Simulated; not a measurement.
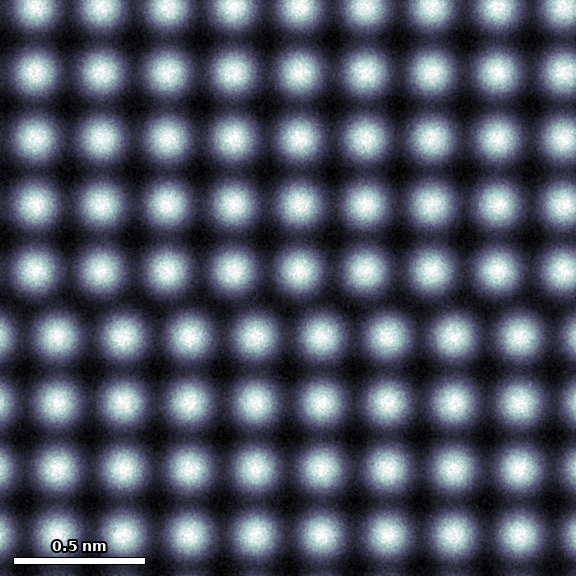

HAADF-like image of Si (Pm-3m, No. 221) along [001]. Simulated incoherent Z contrast: every atom adds Z^1.8 spread by a probe of 1.30 Å full width; channelling and multiple scattering are left out. The probe carries 15 % of its weight in a tail 2.5 times as wide. The display is stretched by a gamma of 0.8; percentages refer to the linear signal. Shot noise was added.

One planar defect was built into the perfect crystal by geometry alone, without relaxation. Host structure: the geometry relaxed with DFT, r2SCAN, plane waves (500 eV) with PAW, scalar-relativistic; the starting structure was generated, so it need not be a known form of this composition.

Where does the periodic pattern break, and how?

A planar fault (a stacking fault) runs horizontally about 12 Å below the top edge. The part above it is shifted along the boundary by 2/3 of the 2.52 Å repeat of the rows (1.7 Å to the right, the same as 0.8 Å to the left); both parts keep the same orientation.

The r2SCAN relaxation behind this took 7.9 s (wall time) on one thread of Intel Xeon Platinum 8259CL (Skylake/Cascade Lake). Command: `dft run input.yaml --threads 1 --pin off --max-ram 3584MiB --backend cpu --events-out ev --progress --plain --runs-dir out`. The host was shared, and the program was a development build.
